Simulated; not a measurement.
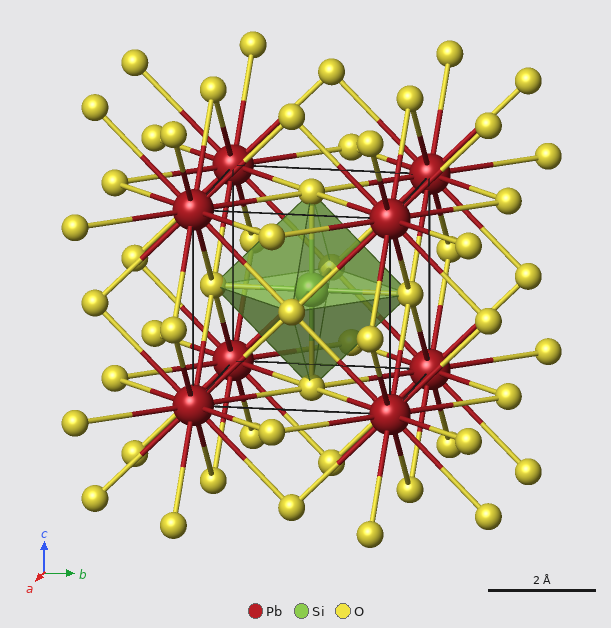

Polyhedral representation of a periodic structure, projected slightly off an axis. The wireframe shows the simulation cell. A few atoms beyond the faces are included.

The program read this input:
```yaml
crystal:
  lattice:
    - [3.7657959221, 0.0, 0.0]
    - [0.0, 3.7657959221, 0.0]
    - [0.0, 0.0, 3.7657959221]
  atoms:
    - { symbol: Pb, position: [0.0, 0.0, 0.0] }
    - { symbol: Si, position: [0.5, 0.5, 0.5] }
    - { symbol: O, position: [0.5, 0.5, 0.0] }
    - { symbol: O, position: [0.5, 0.0, 0.5] }
    - { symbol: O, position: [0.0, 0.5, 0.5] }
kpoints:
  mp_grid: { grid: [8, 8, 8] }
  band_path:
    path:
      - [0.0, 0.0, 0.0]
      - [0.0, 0.5, 0.0]
      - [0.5, 0.5, 0.0]
      - [0.5, 0.5, 0.5]
      - [0.0, 0.0, 0.5]
    npoints: 1
hamiltonian:
  xc: r2scan
scf:
  occupations: { method: fixed }
  n_extra_bands: 5
output:
  forces: true
  stress: true
  eigenvalues: true
  write_density: true
  write_potential: true
  elf: true
  volumetric_format: npy
```
Run as:
```sh
dft run input.yaml --threads 2 --pin off --max-ram 2211MiB --backend cpu --events-out ev --progress --plain --runs-dir out
```

The calculation used DFT, r2SCAN, plane waves, PAW, with a 500 eV plane-wave basis, k-points on an 8×8×8 grid, no spin polarisation.

> Predict the gap.

A semiconductor at this level, with a gap of 1.77 eV, indirect; the smallest direct gap is 3.79 eV.

> Would the cell expand or shrink if it could?

The computed pressure is -9.2 GPa (stretched: it would shrink).

The structure was taken from a structure type filled with these elements by a generator (whether the compound takes this form wasn't checked). The cell was then strained or its atoms displaced on purpose. It went into a calculation with the program.

At this level of theory the cell isn't at rest (stretched, at -9 GPa), so its distances can differ from those at equilibrium, the more so the softer the solid.

Time and hardware: the r2SCAN single point behind this (5 atoms in its input) needed 8.5 s on 2 threads of Arm Neoverse N1, with a peak memory of 0.46 GiB. The host was shared with other jobs. The program was a development build.
